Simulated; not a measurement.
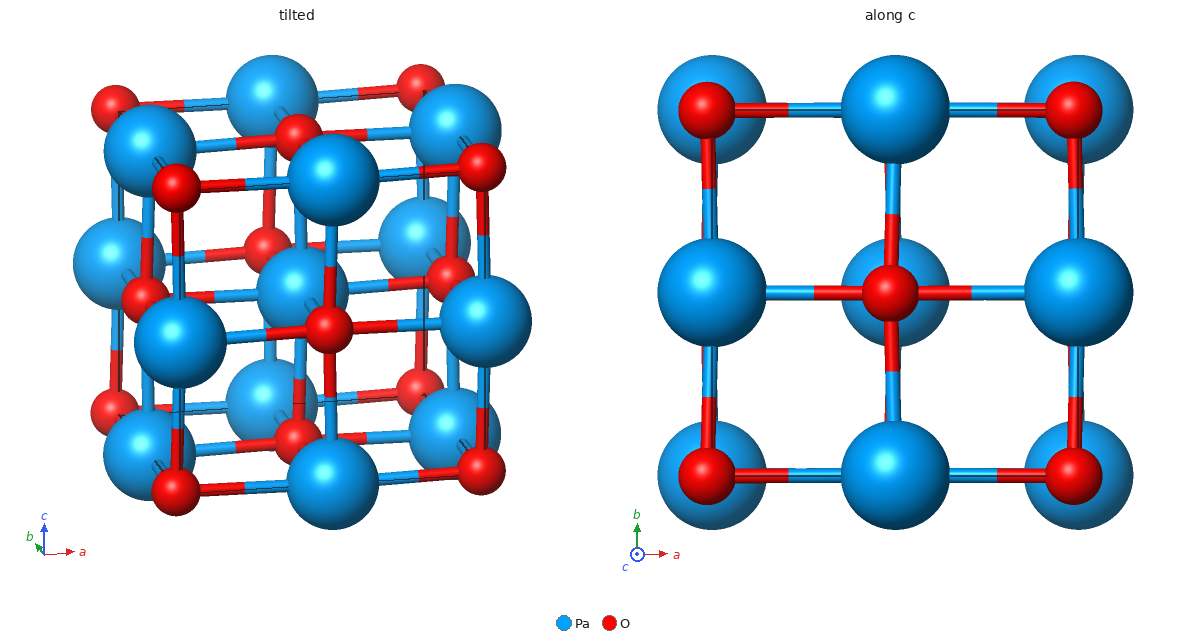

The image is a ball-and-stick drawing of a crystal, viewed slightly off an axis and along the c axis. The drawn cell (a repeat of the simulation cell) is drawn as a box.

Unit-cell dimensions: a = 4.96 Å, b = 4.94 Å, c = 5.01 Å, α = 90.51°, β = 89.04°, γ = 89.98°.

Connected in the drawing: O–Pa up to 3.04 Å (cut-off distances).

Q: Work out the formula from the picture.

A: PaO. The cell holds 4 Pa, 4 O, counting shared atoms by their share.

Q: What is the coordination of Pa?

A: Six O in an octahedral arrangement at about 2.4 to 2.6 Å.

Q: Describe the connectivity.

A: The bonds build a three-dimensional framework.

Q: Identify the parent structure behind the distortion.

A: It is a distorted form of a face-centred cubic structure, space group Fm-3m (No. 225) within 0.25 Å: rock salt (NaCl type).

The initial geometry was a structure type known for this compound. The cell was then strained or its atoms displaced on purpose. The program was used for an electronic-structure calculation on it.

The PBE single point behind this (2 atoms in its input) took 78 s of wall time on 2 threads (processor not recorded). The program was a development build.
